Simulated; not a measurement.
Consider ScHO₂.

The calculation's input:

```
crystal:
  lattice:
    - [-2.4398209594, 2.4722415513, 2.5356418686]
    - [2.4447379771, -2.450851367, 2.5195730347]
    - [2.4557045821, 2.4667349896, -2.5147767048]
  atoms:
    - { symbol: Sc, position: [0.7629011546, 0.7601390734, 0.0181517192] }
    - { symbol: Sc, position: [0.2492069373, 0.2463341118, 0.0082378642] }
    - { symbol: H, position: [0.2500303582, 0.760304085, 0.5079985648] }
    - { symbol: H, position: [0.7522216914, 0.2569606231, 0.51755278] }
    - { symbol: O, position: [0.1741263894, 0.6743685133, 0.8587875284] }
    - { symbol: O, position: [0.6856763859, 0.8268838093, 0.5060200201] }
    - { symbol: O, position: [0.320301377, 0.1632261869, 0.489918085] }
    - { symbol: O, position: [0.8250187695, 0.3268795179, 0.1433374583] }
kpoints:
  mp_grid: { grid: [6, 6, 6] }
hamiltonian:
  xc: pbesol
scf:
  occupations: { method: fermi_dirac, width: 0.05 }
relax:
  f_tol: 0.01
  cell: {}
  max_steps: 120
output:
  write_density: true
  write_potential: true
  elf: true
  volumetric_format: npy
```

Run with:

```sh
dft run input.yaml --threads 4 --pin off --max-ram 4608MiB --backend cpu --events-out ev --progress --plain --runs-dir out
```

Below, planes, directions and counts refer to the conventional cell (a = 8.40 Å, b = 4.28 Å, c = 4.24 Å, α = 89.99°, β = 89.99°, γ = 90.00°).

The fields are those of the run's last geometry, not of the input's.

Space group Ima2 (the run itself found P1); a cell that goes back to a database of computed crystals (as listed there, or changed since), not necessarily the ambient phase; started from the NaAlTe2-140 prototype, which need not be the ambient phase; changed on purpose from its base cell (shaken).

Computed with an electronic-structure code, DFT, PBEsol, plane waves, PAW.

> Predict the valence pseudo-density and electron localisation function between the atoms.

Sc–O (2.14 Å): ρ is about 0.46 e/Å³ halfway; the ELF peaks at about 0.80 in the valence shell of O, 0.6 Å from its nucleus, and is about 0.15 at the midpoint (no shared electron pair shows on this line).

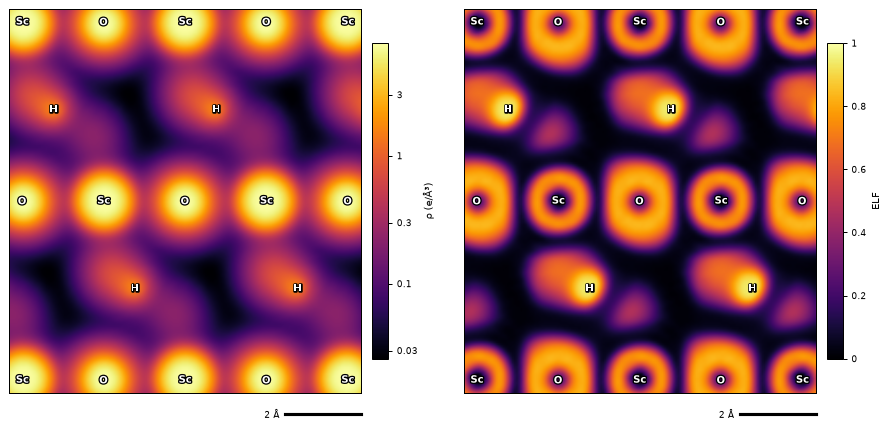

Computed valence pseudo-density and electron localisation function on the (101) plane of the conventional cell, in this order. Atoms just off the plane (O, 0.8 Å away) can leave unmarked features too.

The density is the valence pseudo-density of a PAW calculation; it isn't the true density close to the nuclei.

The PBEsol relaxation behind this (8 atoms in its input) took 3.8 min (wall time) on 4 threads of Arm Neoverse V1, with a peak memory of 0.53 GiB. The host was shared, so the time is rough. The program was a development build.
